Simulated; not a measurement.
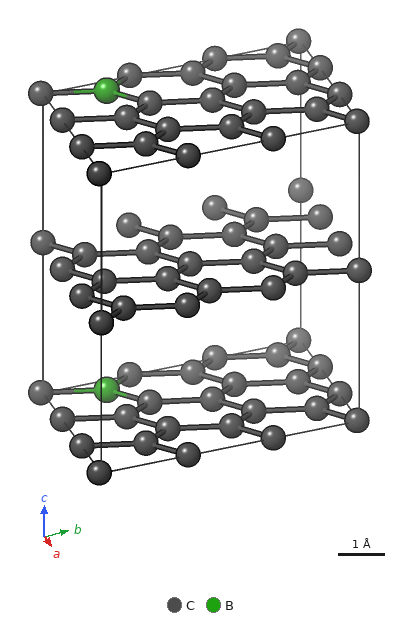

*The structure as given in the input (ball-and-stick view of the cell of the calculation, seen slightly off an axis).*

**BC₃₅ (charge −1): field-gradient calculation (part 1 of 2)**

System: BC₃₅ (defect cell, 36 atoms in the cell, total charge −1).
Method: DFT, r2SCAN, plane-wave PAW, default files, scalar-relativistic, no spin polarisation.

It belongs to a series of runs on one base structure; here: B on a C site, charge -1, r2SCAN at the relaxed positions.

**Log**
```
Engine: dft, aarch64-unknown-linux-gnu
Pseudopotentials: kind: paw
Pseudopotential: C, paw, valence charge 4, recommended cutoff 500 eV (meta_gga), C.paw
Pseudopotential: B, paw, valence charge 3, recommended cutoff 500 eV (meta_gga), B.paw
Functional definition: r2SCAN
  parameter k0 = 0.174
  parameter k1 = 0.065
  parameter a1 = 4.9479
  exchange = r2scan_x(k0 = k0, k1 = k1, a1 = a1)
  correlation = r2scan_c
Crystal: 36 atoms, lattice volume = 322.877 Å³
Basis set: ecut = 500 eV, 8275 PW (Γ), exchange–correlation on 240×240×200 points (64 copies of the dense FFT grid, shifted against one another)
Bands: 108, of which v1, the nominal top of the filled ones, is band 72 counted from 1 (71 counted from 0)
Symmetry: 6 space group operations
Space group: P3m1 (ITA 156), of the structure as read, at distance tolerance 6.9e-5 Å
k-points: 7 of 27 (time reversal used)
Non-local potential: C, projectors of the file, l = 0: 2, l = 1: 2, l = 2: 1
Non-local potential: B, projectors of the file, l = 0: 2, l = 1: 2, l = 2: 1
PAW form: soft (Blöchl's): semilocal exchange-correlation on the pseudo side does not see the compensation charge
PAW frozen core: C, regenerated for the run's functional (the file was generated under x = pbe(κ = 0.804, μ = 0.2195149727645171), c = pbe(β = 0.06672455060314922))
PAW frozen core: B, regenerated for the run's functional (the file was generated under x = pbe(κ = 0.804, μ = 0.2195149727645171), c = pbe(β = 0.06672455060314922))
PAW one-centre angular grid: C, 302 points (default); XC on 239 of its mesh's 2573 points in the sphere
PAW one-centre angular grid: B, 302 points (default); XC on 160 Gauss nodes
Initial density: superposition of atomic densities (neutral atoms scaled as one to the charged cell's electrons: chi_scale 0, normalization atom), corrected by the library's trained network
Initial wavefunctions: pseudopotential atomic-orbital guess
Functional: x = r2scan, c = r2scan; τ floored in thin density (d = 2e-4 eV/Å³)
SCF iter   1: F=—  HF=-8956.774228 eV  |F-HF|=—  |Δ(HF+E_count)|=         —  Δρ=9.31e-3  dr2=2.95e-1  dr2_τ=7.30e0  ethr=1.77e-3  ⟨swp⟩=9.3  Hψ=4385  notcnv=0  defer=109
preconditioner: auto → Resta (q_TF=auto, 2.385 Å⁻¹)  ε∞=3.3  [insulator: Δε(μ)=0.149 eV  Ē_g=16.259 eV  σ=0.010 eV  W_gap=1.00  n_scr=70 (ndim 8)  ℏωp=24.8 eV  f_vac=0.003  D(μ)=0.02/eV (n_scr^D=0)  ε∞_Penn≈3.3]
SCF iter   2: F=—  HF=-8957.409219 eV  |F-HF|=—  |Δ(HF+E_count)|=   6.35e-1  Δρ=5.53e-3  dr2=7.05e-2  dr2_τ=3.47e-3  ethr=2.05e-4  ⟨swp⟩=2.0  Hψ=1426  notcnv=0  defer=201
SCF iter   3: F=—  HF=-8957.393470 eV  |F-HF|=—  |Δ(HF+E_count)|=   1.57e-2  Δρ=8.62e-4  dr2=4.02e-3  dr2_τ=1.15e-3  ethr=4.89e-5  ⟨swp⟩=2.0  Hψ=1083  notcnv=0  defer=201
SCF iter   4: F=—  HF=-8957.392917 eV  |F-HF|=—  |Δ(HF+E_count)|=   5.52e-4  Δρ=3.55e-4  dr2=3.66e-4  dr2_τ=1.76e-5  ethr=2.79e-6  ⟨swp⟩=2.0  Hψ=996  notcnv=0  defer=201
SCF iter   5: F=—  HF=-8957.392974 eV  |F-HF|=—  |Δ(HF+E_count)|=   5.71e-5  Δρ=1.03e-4  dr2=4.14e-5  dr2_τ=8.16e-6  ethr=2.55e-7  ⟨swp⟩=2.0  Hψ=1024  notcnv=0  defer=201
SCF iter   6: F=—  HF=-8957.393009 eV  |F-HF|=—  |Δ(HF+E_count)|=   3.51e-5  Δρ=3.17e-5  dr2=1.91e-6  dr2_τ=3.06e-7  ethr=2.87e-8  ⟨swp⟩=2.1  Hψ=1154  notcnv=0  defer=201
SCF iter   7: F=—  HF=-8957.393010 eV  |F-HF|=—  |Δ(HF+E_count)|=   9.01e-7  Δρ=9.00e-6  dr2=2.40e-7  dr2_τ=4.34e-8  ethr=1.33e-9  ⟨swp⟩=2.0  Hψ=1059  notcnv=0  defer=201
SCF iter   8: F=-8957.393010 eV  HF=-8957.393010 eV  |F-HF|=9.99e-9  |Δ(HF+E_count)|=   4.78e-8  Δρ=2.75e-6  dr2=2.12e-8  dr2_τ=3.62e-9  ethr=6.94e-11  ⟨swp⟩=18.6  Hψ=5916  notcnv=0
SCF 1 converged in 8 iterations: F = -8957.393010 eV  dr2 = 2.12e-8
  greatest PAW one-centre occupation: 0.696 electrons in one spin orbital (limit 2), on the C atom at site 0 (counted from 0), in its partial waves of l = 0
```

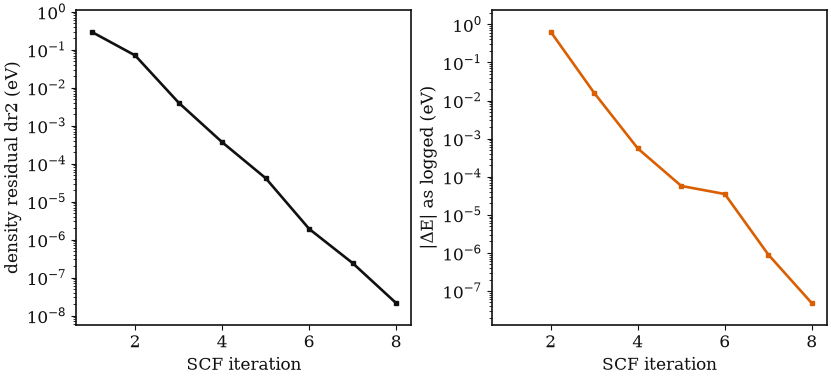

*Convergence of the self-consistent field: density residual dr2 and size of the energy change against the SCF iteration.*

The residual falls at every step.

```
SCF converged after 8 iterations
Free energy (F): -8957.393010 eV
Harris-Foulkes:  -8957.393010 eV  (|F-HF|=9.99e-9)
Internal energy: -8957.393010 eV  (E = F + TS)
E sigma→0 (E₀):  -8957.393010 eV
Entropy (-TS):   -0.000000 eV (-0.000 meV/atom)
Fermi energy:    6.698177 eV
--- Per-component energies (eV) ---
  E_band       = -399.856441
  E_kinetic    = 3244.289258
  E_local      = -5510.866684  (includes V_loc(G=0)·N_el)
  E_nonlocal   = 956.533495
  E_hartree    = 1681.487247
  E_xc         = -1693.675055
  E_vxc        = -2343.796081  (∫ρ·V_xc dr)
  E_paw        = -3611.246693  (= ΣΔE_a)
  E_vpaw       = -239.501852  (= ΣTr[D̂ρ^β])
  E_aug_tail   = 0.000178  (compensation charges beyond the density's cutoff)
  E_vtau       = 130.512875  (kinetic-family band-sum trace: ∫τ·v_τ [+ j·A + Jᵃ·Aᵃ] dr)
  E_ewald      = -4023.029232
  E_core_change = -0.885523  (= ΣΔE_core)
  E_smearing   = -0.000000  (= −TS)
  E_closure    = 0.000000  (closes the sum)
  E_deformation_potential = -13.680058  (in the stress; not in F)
  Σ components = -8957.393010   (vs F -8957.393010, Δ=0.00e0)
--- Forces (eV/Å), atoms counted from 1 ---
  atom   1  C      0.00000000    -0.01469217     0.00368847
  atom   2  C     -0.01272379     0.00734608     0.00368847
  atom   3  C      0.02968693     0.01713976     0.00311473
  atom   4  C      0.01987087    -0.01147245     0.00174211
  atom   5  C      0.01272379     0.00734608     0.00368847
  atom   6  C     -0.00000000     0.02294490     0.00174211
  atom   7  C     -0.01987087    -0.01147245     0.00174211
  atom   8  C      0.00000000    -0.03427951     0.00311473
  atom   9  C     -0.02968693     0.01713976     0.00311473
  atom  10  C      0.00000000    -0.00122320    -0.00273252
  atom  11  C     -0.00105932     0.00061160    -0.00273252
  atom  12  C      0.00043029     0.00024843    -0.00308839
  atom  13  C     -0.00001372     0.00000792    -0.00339632
  atom  14  C      0.00105932     0.00061160    -0.00273252
  atom  15  C      0.00000000    -0.00001584    -0.00339632
  atom  16  C      0.00001372     0.00000792    -0.00339632
  atom  17  C      0.00000000    -0.00049686    -0.00308839
  atom  18  C     -0.00043029     0.00024843    -0.00308839
  atom  19  B      0.00000000     0.00000000     0.00001159
  atom  20  C     -0.05432319    -0.02541547     0.00219223
  atom  21  C     -0.04917204    -0.03433753     0.00219223
  atom  22  C      0.00515116     0.05975300     0.00219223
  atom  23  C      0.05432319    -0.02541547     0.00219223
  atom  24  C      0.00000000     0.00000000     0.00276348
  atom  25  C     -0.00515116     0.05975300     0.00219223
  atom  26  C      0.00000000     0.00000000     0.00272554
  atom  27  C      0.04917204    -0.03433753     0.00219223
  atom  28  C      0.00125306    -0.00072345    -0.00230628
  atom  29  C     -0.00000000     0.00144690    -0.00230628
  atom  30  C      0.00079535     0.00045919    -0.00144364
  atom  31  C      0.00000000    -0.00091839    -0.00144364
  atom  32  C     -0.00101239    -0.00058450    -0.00178437
  atom  33  C     -0.00079535     0.00045919    -0.00144364
  atom  34  C     -0.00125306    -0.00072345    -0.00230628
  atom  35  C      0.00101239    -0.00058450    -0.00178437
  atom  36  C     -0.00000000     0.00116901    -0.00178437
  max |Σ_I F_I| component: 3.54e-5 eV/Å
--- Stress (GPa, compression-positive) ---
       -3.196706      -0.000000      -0.000000
       -0.000000      -3.196706       0.000000
       -0.000000       0.000000      -0.261474
  P = ⅓ Tr σ = -2.2183 GPa (-22.183 kbar)
--- PAW observables at the nuclei: V_zz in 10²¹ V/m², potentials from the cell's mean, atoms counted from 1 ---
  atom   1  C  V_zz =    +3.766645   η = 0.9847   by run symmetry: allowed
            electrostatic potential = -413.745482 V   contact ρ = 865.231271 e/Å³
  atom   2  C  V_zz =    +3.766645   η = 0.9847   by run symmetry: allowed
            electrostatic potential = -413.745482 V   contact ρ = 865.231271 e/Å³
  atom   3  C  V_zz =    +2.707602   η = 0.1963   by run symmetry: allowed
            electrostatic potential = -412.448886 V   contact ρ = 864.979620 e/Å³
  atom   4  C  V_zz =    +1.908412   η = 0.0371   by run symmetry: allowed
            electrostatic potential = -412.387223 V   contact ρ = 864.742222 e/Å³
  atom   5  C  V_zz =    +3.766645   η = 0.9847   by run symmetry: allowed
            electrostatic potential = -413.745482 V   contact ρ = 865.231271 e/Å³
  atom   6  C  V_zz =    +1.908412   η = 0.0371   by run symmetry: allowed
            electrostatic potential = -412.387223 V   contact ρ = 864.742222 e/Å³
  atom   7  C  V_zz =    +1.908412   η = 0.0371   by run symmetry: allowed
            electrostatic potential = -412.387223 V   contact ρ = 864.742222 e/Å³
  atom   8  C  V_zz =    +2.707602   η = 0.1963   by run symmetry: allowed
            electrostatic potential = -412.448886 V   contact ρ = 864.979620 e/Å³
  atom   9  C  V_zz =    +2.707602   η = 0.1963   by run symmetry: allowed
            electrostatic potential = -412.448886 V   contact ρ = 864.979620 e/Å³
  atom  10  C  V_zz =    +2.309498   η = 0.0065   by run symmetry: allowed
            electrostatic potential = -411.982648 V   contact ρ = 864.820169 e/Å³
  atom  11  C  V_zz =    +2.309498   η = 0.0065   by run symmetry: allowed
            electrostatic potential = -411.982648 V   contact ρ = 864.820169 e/Å³
  atom  12  C  V_zz =    +2.282731   η = 0.0005   by run symmetry: allowed
            electrostatic potential = -411.968729 V   contact ρ = 864.806112 e/Å³
  atom  13  C  V_zz =    +2.302748   η = 0.0060   by run symmetry: allowed
            electrostatic potential = -411.967393 V   contact ρ = 864.812291 e/Å³
  atom  14  C  V_zz =    +2.309498   η = 0.0065   by run symmetry: allowed
            electrostatic potential = -411.982648 V   contact ρ = 864.820169 e/Å³
  atom  15  C  V_zz =    +2.302748   η = 0.0060   by run symmetry: allowed
            electrostatic potential = -411.967393 V   contact ρ = 864.812291 e/Å³
  atom  16  C  V_zz =    +2.302748   η = 0.0060   by run symmetry: allowed
            electrostatic potential = -411.967393 V   contact ρ = 864.812291 e/Å³
  atom  17  C  V_zz =    +2.282731   η = 0.0005   by run symmetry: allowed
            electrostatic potential = -411.968729 V   contact ρ = 864.806112 e/Å³
  atom  18  C  V_zz =    +2.282731   η = 0.0005   by run symmetry: allowed
            electrostatic potential = -411.968729 V   contact ρ = 864.806112 e/Å³
  atom  19  B  V_zz =    +3.285752   η = 0.0000   by run symmetry: allowed   C_q = +3.2248 MHz
            electrostatic potential = -325.371269 V   contact ρ = 485.916794 e/Å³
  atom  20  C  V_zz =    +2.846797   η = 0.2970   by run symmetry: allowed
            electrostatic potential = -412.493479 V   contact ρ = 864.979776 e/Å³
  atom  21  C  V_zz =    +2.846797   η = 0.2970   by run symmetry: allowed
            electrostatic potential = -412.493479 V   contact ρ = 864.979776 e/Å³
  atom  22  C  V_zz =    +2.846797   η = 0.2970   by run symmetry: allowed
            electrostatic potential = -412.493479 V   contact ρ = 864.979776 e/Å³
  atom  23  C  V_zz =    +2.846797   η = 0.2970   by run symmetry: allowed
            electrostatic potential = -412.493479 V   contact ρ = 864.979776 e/Å³
  atom  24  C  V_zz =    +2.670718   η = 0.0000   by run symmetry: allowed
            electrostatic potential = -412.245413 V   contact ρ = 864.898350 e/Å³
  atom  25  C  V_zz =    +2.846797   η = 0.2970   by run symmetry: allowed
            electrostatic potential = -412.493479 V   contact ρ = 864.979776 e/Å³
  atom  26  C  V_zz =    +2.216457   η = 0.0000   by run symmetry: allowed
            electrostatic potential = -412.264462 V   contact ρ = 864.808114 e/Å³
  atom  27  C  V_zz =    +2.846797   η = 0.2970   by run symmetry: allowed
            electrostatic potential = -412.493479 V   contact ρ = 864.979776 e/Å³
  atom  28  C  V_zz =    +1.952651   η = 0.0082   by run symmetry: allowed
            electrostatic potential = -412.054572 V   contact ρ = 864.719637 e/Å³
  atom  29  C  V_zz =    +1.952651   η = 0.0082   by run symmetry: allowed
            electrostatic potential = -412.054572 V   contact ρ = 864.719637 e/Å³
  atom  30  C  V_zz =    +1.918102   η = 0.0001   by run symmetry: allowed
            electrostatic potential = -412.043428 V   contact ρ = 864.706831 e/Å³
  atom  31  C  V_zz =    +1.918102   η = 0.0001   by run symmetry: allowed
            electrostatic potential = -412.043428 V   contact ρ = 864.706831 e/Å³
  atom  32  C  V_zz =    +1.929659   η = 0.0091   by run symmetry: allowed
```

Cost: the run behind this (36 atoms in its input) took 1.8 min of wall time on one thread of Arm Neoverse V1, with a peak memory of 1.2 GiB. The command was `dft run input.yaml --threads 1 --pin off --max-ram 3072MiB --backend cpu --events-out ev --progress --plain --runs-dir out`. The host was shared, and the program was a development build.
